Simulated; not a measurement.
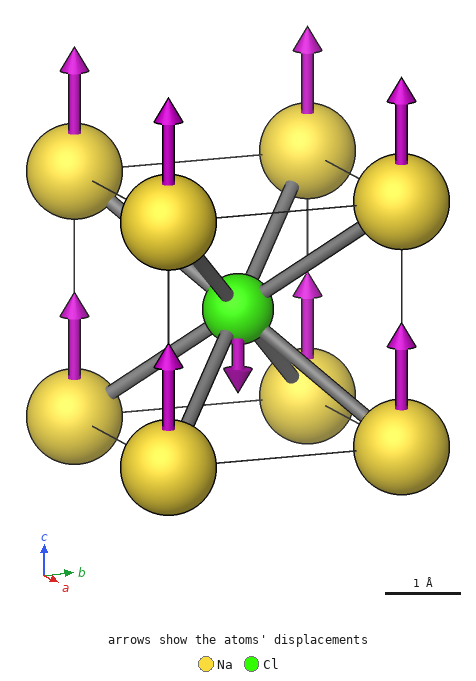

The lowest optical mode of solid NaCl (a generated structure) at a fixed volume, space group Pm-3m (No. 221), at the zone centre. The purple arrows give the relative displacements of the atoms. The picture is a ball-and-stick view of the cell of the calculation, seen slightly off an axis.

Level of theory: DFT LDA, scalar-relativistic, plane waves, PAW. Settings: plane-wave cutoff 420 eV; k-point mesh 8 × 8 × 8; occupations fixed; no spin polarisation.

Frequencies are those without the non-analytic (LO–TO) term.

### Is the structure stable against all modes at this point?

Yes: this softest mode has a real frequency, and so have all others here. That speaks for this wave vector alone: the rest of the zone isn't judged here. This is the T₁u mode (triply degenerate; one member of the set is drawn) at 113 cm⁻¹, the only optical level, infrared-active by symmetry. The Na sublattice moves against the Cl sublattice, along c; the kinetic energy is shared as Na 61 %, Cl 39 %. Its infrared intensity is 6.8 (D/Å)²/amu for the set. The value is the transverse one; the longitudinal partner lies at 237 cm⁻¹.

The LDA phonon run behind this needed 9.4 s (wall time) on one thread (processor not recorded). Launch command: `dft run input.yaml --threads 1 --pin off --max-ram 1228MiB --backend cpu --events-out ev --progress --plain --runs-dir out`. The program was a development build.
